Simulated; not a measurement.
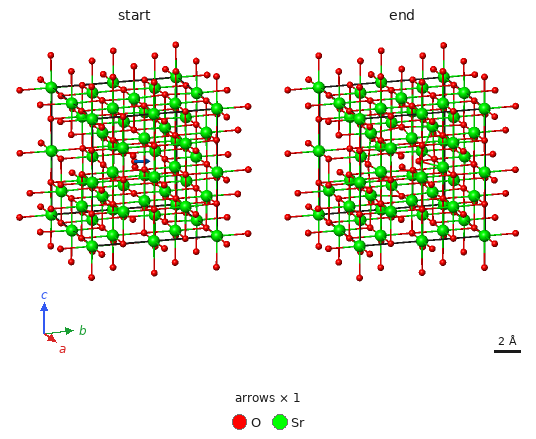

The structure of a defect cell of composition O33Sr31 (cell charge +3) before (left) and after (right) a relaxation, at one scale. The blue arrows give the displacements, at their true length.

The picture is a ball-and-stick view of the cell of the calculation (origin shifted), seen slightly off an axis.

The calculation used an electronic-structure code, DFT, PBEsol, PAW, plane waves. Set-up: plane-wave cutoff 420 eV; k-point mesh 1 × 1 × 1; mesh shifted by (0.25, 0.25, 0.25); collinear spin; atoms relaxed in a fixed cell; force threshold 0.03 eV/Å; at most 80 steps.

### Describe what moved and what it gained.

An O atom moves most: 1.31 Å along +b. By element the largest moves are O 1.31 Å, Sr 0.14 Å. The lattice vectors keep their values. Among the contacts that change: O–O 2.491 → 1.349 Å, O–Sr 3.625 → 2.861 Å, O–Sr 3.544 → 2.790 Å, O–Sr 3.573 → 2.926 Å. New near contacts form, among them: O–O (2.49 → 1.35 Å), O–Sr (3.54 → 2.79 Å), O–Sr (3.57 → 2.93 Å), O–Sr (3.60 → 2.99 Å). Among the angles between lasting bonds that change: O–Sr–O 89.2° → 101.7°, O–Sr–O 90.1° → 101.9°, O–Sr–O 90.6° → 102.2°. The energy falls by 3.494 eV per cell of the calculation in 12 geometry steps. The largest force component goes from 1 to 0.025 eV/Å. The program noted that the starting moments weren't kept. The run may lie on a higher electronic state than the lowest, so the end point isn't shown to be the ground-state structure. The run took 52 s on 1 × NVIDIA GB300 Max-Q with 8 threads of Arm Neoverse-V2, peak memory 2.3 GiB.

Limits of the set-up: the cell is charged, on a uniform background, and energies carry no finite-size correction.
